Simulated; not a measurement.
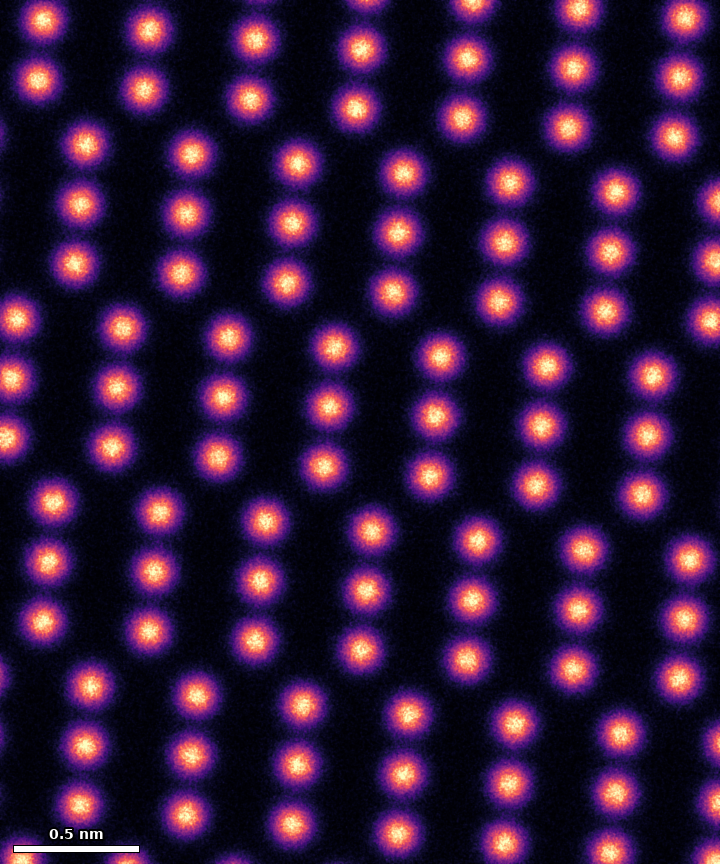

Z-contrast image of Rb (P6/mmm, No. 191) along [101]. The image is simulated as a sum over atoms of Z^1.7, blurred by a 1.17 Å probe (no channelling). The probe carries 15 % of its weight in a tail 2.5 times as wide. Shot noise was added. Atomic positions: the geometry given to an electronic-structure calculation, possibly off equilibrium; the starting structure was generated, so it need not be a known form of this composition.

### Describe what the image shows.

The columns repeat on a centred rectangular net of 4.28 × 14.43 Å (plane group c2mm). All columns are alike (Rb). The shortest distance between visible columns is 2.41 Å in projection. Along the beam the structure repeats every 9.71 Å (by the cell; the image doesn't show it).

The calculation behind this (3 atoms in its input) took 1.8 s (wall time) on 2 threads of Intel Xeon 6975P-C (Granite Rapids). The host was shared, and the program was a development build.
